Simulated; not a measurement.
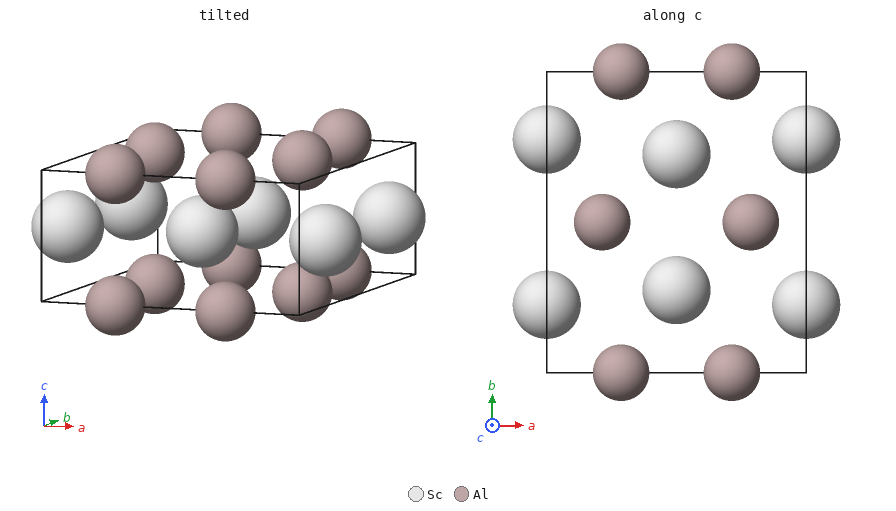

The crystal in a spheres-only representation, seen slightly off an axis and along the c axis. Thin lines show the conventional unit cell, with boundary atoms drawn in all their periodic places.

ScAl, space group Cmmm (No. 65), a = 6.543 Å, b = 7.596 Å, c = 3.142 Å, α = 90.00°, β = 90.00°, γ = 90.00°. The model was built from a structure type filled with these elements by a generator (whether the compound takes this form wasn't checked). Earlier steps of the study, as a rule a relaxation of our own, may have changed the cell and positions, so they can lie some per cent off the listed ones. The program was used for an electronic-structure calculation on it.

This one geometry was computed with an electronic-structure code (DFT, plane waves, PAW) at three levels of theory: PBE, r2SCAN and PBEsol.

Question: Which level gives the highest pressure at this volume, and what does that say about its equilibrium volume?

Answer: Highest: PBE (0.0 GPa), which points to the largest equilibrium volume. Lowest, with the smallest volume: PBEsol (-2.3 GPa). Levels within 0.5 GPa of each other can't be told apart.

Question: How does the band gap change with the level of theory?

Answer: All levels give a metal.

Question: Collect the results in a table.

Answer:
| level | cutoff (eV) | k-mesh of the run's cell | gap (eV) | pressure (GPa) |
| --- | --- | --- | --- | --- |
| PBE | 420 | 10×10×14 | metal | 0.0 |
| r2SCAN | 500 | 10×10×14 | metal | -0.6 |
| PBEsol | 420 | 10×10×14 | metal | -2.3 |

Gaps are taken on the k-mesh, the band path or extra points of each run.

Wall times with 4 atoms in the input: PBEsol single point, 62 s; r2SCAN single point, 1.7 min; PBE single point, 1.7 min. They ran on one thread of AMD EPYC 7R43 (Zen 3). Launch command: `dft run input.yaml --threads 1 --pin off --max-ram 2560MiB --backend cpu --events-out ev --progress --plain --runs-dir out`. The times give a sense of scale, and aren't a controlled comparison. The hosts were shared, and the program was a development build.
